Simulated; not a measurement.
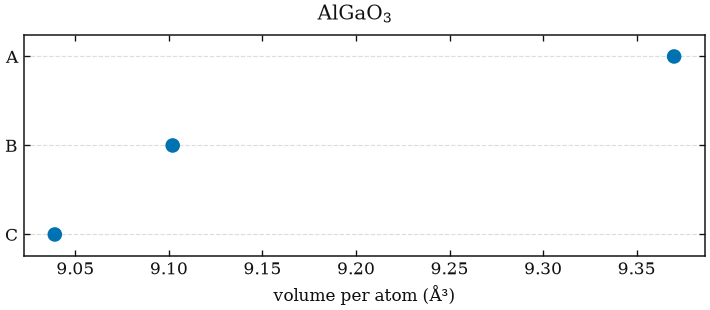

The picture above shows the volume per atom by functional for AlGaO₃. The labels are replaced by letters. In alphabetical order the cases are: PBE; PBEsol; r2SCAN.

Method: relaxed lattice of one prototype by several density functionals, zero stress, symmetry kept, spin-unpolarised plane waves.

prototype corundum host; atoms in cell 10; periodic directions 3.

**Which letter stands for which functional?**

A: PBE (9.370 Å³); B: PBEsol (9.102 Å³); C: r2SCAN (9.039 Å³).

Time and hardware: 3 timed runs behind this (inputs of 10 atoms) took 37 to 69 s of wall time each, on 2 threads of AMD EPYC 7R13 (Zen 3). The machines were shared, so the times are rough. The program was a development build.
